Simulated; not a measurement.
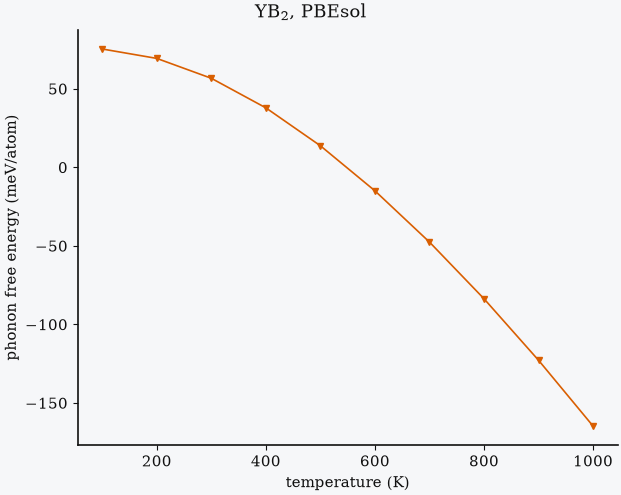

The picture above shows the phonon free energy against temperature for YB₂, space group P6/mmm (No. 191) (cell built by us, not taken from a database).

Starting cell:
```xyz
3
Lattice="3.2742 0.0000 0.0000 -1.6371 2.8356 0.0000 0.0000 0.0000 3.8222" Properties=species:S:1:pos:R:3 pbc="T T T"
Y     0.0000    0.0000    0.0000
B     0.0000    1.8904    1.9111
B     1.6371    0.9452    1.9111
```

Calculation: plane-wave density functional theory, PAW datasets, Gaussian smearing 0.15 eV: harmonic lattice thermodynamics at fixed volume from displacements in the supercell given; kB is Boltzmann's constant. Level: PBEsol, no spin polarisation.

PAW set soft_2; wave cutoff 420 eV; symmetry use detected; k mesh of unit cell 12×12×10; supercell (3, 3, 2).

From this curve and the settings, what does the calculation give for the phonon entropy and phonon heat capacity at the same points?

The phonon entropy rises from 0.326 kB/atom at temperature 100 K to 5.014 kB/atom at 1000 K. The phonon heat capacity rises from 0.677 kB/atom at temperature 100 K to 2.900 kB/atom at 1000 K.

| temperature (K) | phonon entropy (kB/atom) | phonon heat capacity (kB/atom) |
| --- | --- | --- |
| 100 | 0.326 | 0.677 |
| 200 | 1.083 | 1.577 |
| 300 | 1.843 | 2.152 |
| 400 | 2.509 | 2.461 |
| 500 | 3.078 | 2.633 |
| 600 | 3.568 | 2.737 |
| 700 | 3.995 | 2.802 |
| 800 | 4.373 | 2.846 |
| 900 | 4.710 | 2.877 |
| 1000 | 5.014 | 2.900 |

Note: a metal or a gap under 0.1 eV, low and unstable modes depend on mesh and smearing.

Cost: the PBEsol phonon run behind this needed 4.3 min of wall time on 4 threads of Arm Neoverse V1, with a peak memory of 4.9 GiB. Launch command: `dft run input.yaml --threads 4 --pin off --max-ram 8192MiB --backend cpu --events-out ev --progress --plain --runs-dir out`. The host was shared with other jobs. The program was a development build.
